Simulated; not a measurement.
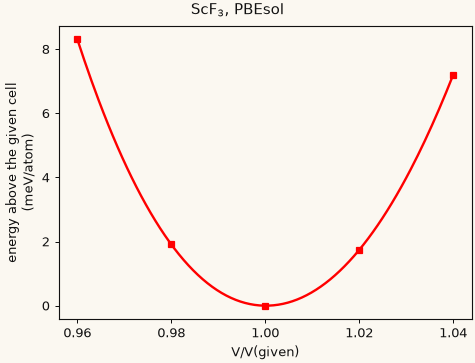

The plot gives the computed energy above the given cell against V/V(given) for ScF₃, space group Pm-3m (No. 221) (cell built by us, not taken from a database).

The given structure:
```
Sc F
1.0
     4.02041    0.00000    0.00000
     0.00000    4.02041    0.00000
     0.00000    0.00000    4.02041
Sc F
1 3
Direct
  0.00000 0.00000 0.00000
  0.50000 0.00000 0.00000
  0.00000 0.00000 0.50000
  0.00000 0.50000 0.00000
```

How it was computed, with an electronic-structure code: plane-wave density functional theory, PAW datasets, Gaussian smearing 0.05 eV: equation of state, the given zero-pressure cell scaled in volume with shape and atoms relaxed (as far as symmetry leaves them free). Level: PBEsol, no spin polarisation. The state reached is without moments.

- exact exchange fraction: 0
- fraction rule: fixed
- exchange screening: 0 1/Å
- wave cutoff: 420 eV
- k mesh: 6×6×6

V(given) is 16.25 Å³/atom.

From this curve and the settings, what does the calculation give for the pressure at the same points?

The pressure falls from 4.31 GPa at V/V(given) 0.96 to −3.47 GPa at 1.04, and changes sign near 1.00.

```tsv
V/V(given)	pressure (GPa)
0.96	4.31
0.98	2.04
1.00	0.00
1.02	-1.83
1.04	-3.47
```

Time and hardware: 5 of the runs behind this (PBEsol single point; inputs of 4 atoms) took 0.58 to 0.59 s of wall time each (median 0.59 s), on 4 threads of Arm Neoverse V1. Launch command: `dft run input.yaml --threads 4 --pin off --max-ram 8192MiB --backend cpu --events-out ev --progress --plain --runs-dir out`. The hosts were shared, so the times are rough. The program was a development build.
